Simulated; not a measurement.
# Single-point calculation of Ca32S32 (part 2 of 2)

Continued. System: Ca32S32 (Fm-3m, 64 atoms in the cell). Method: DFT, HSE06, PAW, plane waves; cutoff 420 eV, 1×1×1 k-mesh, Fermi–Dirac smearing of 0.01 eV. The structure was built on a prototype by a generator.

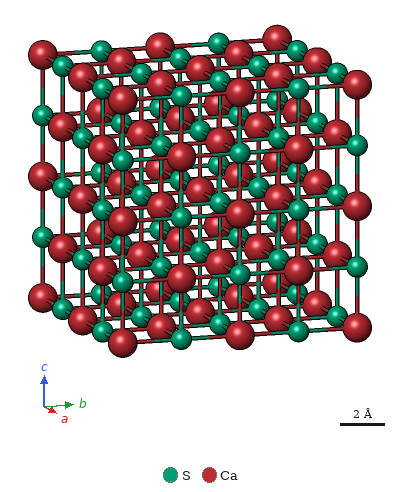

**Figure 1.** The input geometry (ball-and-stick view of the cell of the calculation, seen slightly off an axis).

## Output, continued
```
  atom  60  Ca    -0.00000000     0.00000000     0.00000000
  atom  61  Ca    -0.00000000    -0.00000000    -0.00000000
  atom  62  Ca    -0.00000000     0.00000000    -0.00000000
  atom  63  Ca    -0.00000000     0.00000000     0.00000000
  atom  64  Ca    -0.00000000     0.00000000    -0.00000000
  max |Σ_I F_I| component: 7.86e-22 eV/Å
--- Band table (eV) ---
  k-point 0: bands = ["-36.4345", "-36.4249", "-36.4249", "-36.4249", "-36.4249", "-36.4249", "-36.4249", "-36.4200", "-36.4200", "-36.4200", ... 110 levels left out ..., "-15.9515", "-15.9515", "-15.9515", "-15.9515", "-15.9515", "-15.9410", "-15.9410", "-15.9410", "-6.9068", "-6.4107", "-6.4107", "-6.4107", "-6.4107", "-6.4107", "-6.4107", "-6.1565", "-6.1565", "-6.1565", "-6.0711", "-6.0711", "-6.0711", "-6.0711", "-6.0711", "-6.0711", "-6.0711", "-6.0711", "-6.0711", "-6.0711", "-6.0711",
      "-6.0711", "-6.0122", "-6.0122", "-6.0122", "-6.0122", "-6.0122", "-6.0122", "-5.9191", "-5.9191", "-5.9191", "-5.9191", "2.1934", "2.1934", "2.1934", "2.1934", "2.9199", "2.9199", "2.9199", "2.9199", "2.9199", "2.9199", "2.9199", "2.9199", "2.9199", "2.9199", "2.9199", "2.9199", "3.0755", "3.0755", "3.0755", "3.5010", "3.5010", "3.5010", "3.5010", "3.5010", "3.5010", "3.6653", "3.6653", "3.6653", "3.6653",
      "3.6653", "3.6653", "3.6653", "3.6653", "3.6653", "3.6653", "3.6653", "3.6653", "3.9567", "3.9567", "3.9567", "3.9567", "3.9567", "3.9567", "4.1805", "4.1805", "4.1805", "4.1805", "4.1805", "4.1805", "4.1805", "4.1805", "4.1805", "4.1805", "4.1805", "4.1805", "4.4219", "4.4219", "4.4219", "4.4219", "4.4219", "4.4219", "4.4219", "4.4219", "4.4873", "4.4873", "4.4873", "4.4873", "4.4873", "4.4873",
      "4.4873", "4.4873", "4.4873", "4.4873", "4.4873", "4.4873", "4.7639", "4.7639", "4.7639", "4.7639", "4.7639", "4.7639", "5.0936", "5.0936", "5.0936", "5.0936", "5.0936", "5.0936", "5.0936", "5.0936", "5.0936", "5.0936", "5.0936", "5.0936", "5.6969", "5.6969", "5.6969", "9.0103", "9.0103", "9.0103", "9.8736", "9.8736", "9.8736", "9.8736", "9.8736", "9.8736", "11.1087", "11.1403", "11.1403", "11.1403",
      "11.8506", "11.8506", "11.8528", "11.8528", "11.8528", "11.8528", "11.8528", "11.8528", "11.8528", "11.8528", "11.8528", "11.8528", "11.8528", "11.8528", "11.9379", "11.9379", "11.9379", "11.9379", "12.1853", "12.1853", "12.1853", "12.1853", "12.1853", "12.1853", "12.1853", "12.1853", "12.1853", "12.1853", "12.1853", "12.1853", "12.2837", "12.2837", "12.2837", "12.2837", "12.2837", "12.2837", "12.3242", "12.3242", "12.3242", "12.3242",
      "12.3242", "12.3242", "12.7088", "12.7088", "12.7088", "12.7088", "12.7088", "12.7088", "12.7088", "12.7088", "12.7088"]
--- Löwdin populations: 64 sites ---
  site symbol       q [e]
     0      S      7.3457
     1      S      7.3457
     2      S      7.3457
     3      S      7.3457
     4      S      7.3457
     5      S      7.3457
     6      S      7.3457
     7      S      7.3457
     8      S      7.3457
     9      S      7.3457
    10      S      7.3457
    11      S      7.3457
    12      S      7.3457
    13      S      7.3457
    14      S      7.3457
    15      S      7.3457
    16      S      7.3457
    17      S      7.3457
    18      S      7.3457
    19      S      7.3457
    20      S      7.3457
    21      S      7.3457
    22      S      7.3457
    23      S      7.3457
    24      S      7.3457
    25      S      7.3457
    26      S      7.3457
    27      S      7.3457
    28      S      7.3457
    29      S      7.3457
    30      S      7.3457
    31      S      7.3457
    32     Ca      8.4192
    33     Ca      8.4192
    34     Ca      8.4192
    35     Ca      8.4192
    36     Ca      8.4192
    37     Ca      8.4192
    38     Ca      8.4192
    39     Ca      8.4192
    40     Ca      8.4192
    41     Ca      8.4192
    42     Ca      8.4192
    43     Ca      8.4192
    44     Ca      8.4192
    45     Ca      8.4192
    46     Ca      8.4192
    47     Ca      8.4192
    48     Ca      8.4192
    49     Ca      8.4192
    50     Ca      8.4192
    51     Ca      8.4192
    52     Ca      8.4192
    53     Ca      8.4192
    54     Ca      8.4192
    55     Ca      8.4192
    56     Ca      8.4192
    57     Ca      8.4192
    58     Ca      8.4192
    59     Ca      8.4192
    60     Ca      8.4192
    61     Ca      8.4192
    62     Ca      8.4192
    63     Ca      8.4192
  spilling = 0.014694 (of n_electrons = 512.000000)
```

This output came from the following input.

## Input
```yaml
crystal:
  lattice:
    - [11.266438, 0.000000, 0.000000]
    - [0.000000, 11.266438, 0.000000]
    - [0.000000, 0.000000, 11.266438]
  atoms:
    - { symbol: S, position: [0.250000, 0.000000, 0.000000] }
    - { symbol: S, position: [0.250000, 0.000000, 0.500000] }
    - { symbol: S, position: [0.250000, 0.500000, 0.000000] }
    - { symbol: S, position: [0.250000, 0.500000, 0.500000] }
    - { symbol: S, position: [0.750000, 0.000000, 0.000000] }
    - { symbol: S, position: [0.750000, 0.000000, 0.500000] }
    - { symbol: S, position: [0.750000, 0.500000, 0.000000] }
    - { symbol: S, position: [0.750000, 0.500000, 0.500000] }
    - { symbol: S, position: [0.000000, 0.250000, 0.000000] }
    - { symbol: S, position: [0.000000, 0.250000, 0.500000] }
    - { symbol: S, position: [0.000000, 0.750000, 0.000000] }
    - { symbol: S, position: [0.000000, 0.750000, 0.500000] }
    - { symbol: S, position: [0.500000, 0.250000, 0.000000] }
    - { symbol: S, position: [0.500000, 0.250000, 0.500000] }
    - { symbol: S, position: [0.500000, 0.750000, 0.000000] }
    - { symbol: S, position: [0.500000, 0.750000, 0.500000] }
    - { symbol: S, position: [0.000000, 0.000000, 0.250000] }
    - { symbol: S, position: [0.000000, 0.000000, 0.750000] }
    - { symbol: S, position: [0.000000, 0.500000, 0.250000] }
    - { symbol: S, position: [0.000000, 0.500000, 0.750000] }
    - { symbol: S, position: [0.500000, 0.000000, 0.250000] }
    - { symbol: S, position: [0.500000, 0.000000, 0.750000] }
    - { symbol: S, position: [0.500000, 0.500000, 0.250000] }
    - { symbol: S, position: [0.500000, 0.500000, 0.750000] }
    - { symbol: S, position: [0.250000, 0.250000, 0.250000] }
    - { symbol: S, position: [0.250000, 0.250000, 0.750000] }
    - { symbol: S, position: [0.250000, 0.750000, 0.250000] }
    - { symbol: S, position: [0.250000, 0.750000, 0.750000] }
    - { symbol: S, position: [0.750000, 0.250000, 0.250000] }
    - { symbol: S, position: [0.750000, 0.250000, 0.750000] }
    - { symbol: S, position: [0.750000, 0.750000, 0.250000] }
    - { symbol: S, position: [0.750000, 0.750000, 0.750000] }
    - { symbol: Ca, position: [0.000000, 0.000000, 0.000000] }
    - { symbol: Ca, position: [0.000000, 0.000000, 0.500000] }
    - { symbol: Ca, position: [0.000000, 0.500000, 0.000000] }
    - { symbol: Ca, position: [0.000000, 0.500000, 0.500000] }
    - { symbol: Ca, position: [0.500000, 0.000000, 0.000000] }
    - { symbol: Ca, position: [0.500000, 0.000000, 0.500000] }
    - { symbol: Ca, position: [0.500000, 0.500000, 0.000000] }
    - { symbol: Ca, position: [0.500000, 0.500000, 0.500000] }
    - { symbol: Ca, position: [0.250000, 0.250000, 0.000000] }
    - { symbol: Ca, position: [0.250000, 0.250000, 0.500000] }
    - { symbol: Ca, position: [0.250000, 0.750000, 0.000000] }
    - { symbol: Ca, position: [0.250000, 0.750000, 0.500000] }
    - { symbol: Ca, position: [0.750000, 0.250000, 0.000000] }
    - { symbol: Ca, position: [0.750000, 0.250000, 0.500000] }
    - { symbol: Ca, position: [0.750000, 0.750000, 0.000000] }
    - { symbol: Ca, position: [0.750000, 0.750000, 0.500000] }
    - { symbol: Ca, position: [0.250000, 0.000000, 0.250000] }
    - { symbol: Ca, position: [0.250000, 0.000000, 0.750000] }
    - { symbol: Ca, position: [0.250000, 0.500000, 0.250000] }
    - { symbol: Ca, position: [0.250000, 0.500000, 0.750000] }
    - { symbol: Ca, position: [0.750000, 0.000000, 0.250000] }
    - { symbol: Ca, position: [0.750000, 0.000000, 0.750000] }
    - { symbol: Ca, position: [0.750000, 0.500000, 0.250000] }
    - { symbol: Ca, position: [0.750000, 0.500000, 0.750000] }
    - { symbol: Ca, position: [0.000000, 0.250000, 0.250000] }
    - { symbol: Ca, position: [0.000000, 0.250000, 0.750000] }
    - { symbol: Ca, position: [0.000000, 0.750000, 0.250000] }
    - { symbol: Ca, position: [0.000000, 0.750000, 0.750000] }
    - { symbol: Ca, position: [0.500000, 0.250000, 0.250000] }
    - { symbol: Ca, position: [0.500000, 0.250000, 0.750000] }
    - { symbol: Ca, position: [0.500000, 0.750000, 0.250000] }
    - { symbol: Ca, position: [0.500000, 0.750000, 0.750000] }
kpoints:
  mp_grid: { grid: [1, 1, 1] }
hamiltonian:
  xc: hse06
scf:
  occupations: { method: fermi_dirac, width: 0.01 }
output:
  forces: true
  eigenvalues: true
  populations: true
  eigenstates: { kpoints: [[0, 0, 0]], e_range: [-6.0, 6.0], localisation: true }
```

Run as:
```bash
dft run in.yaml --threads 8 --pin off --max-ram 17100MiB --runs-dir r --events-out ev --progress --plain
```

## Results in brief

```json
{"quantity": "outcome", "value": "converged"}
{"quantity": "space group (tolerance 0.01 Å)", "value": "Fm-3m (225)"}
{"quantity": "electrons treated", "value": "512"}
{"quantity": "free energy", "value": "−87191.3066 eV"}
{"quantity": "Fermi energy", "value": "7.354 eV"}
{"quantity": "largest force (length of the vector)", "value": "under 0.001 eV/Å"}
{"quantity": "hardware", "value": "8 threads of Arm Neoverse-V2, 18 GiB of memory available, shared host"}
{"quantity": "wall time", "value": "5.4 min (CPU time 42 min)"}
{"quantity": "peak memory", "value": "8.2 GiB"}
```

## Notes

The k-point mesh may be coarse for a cell of this size, so the results may not be converged.
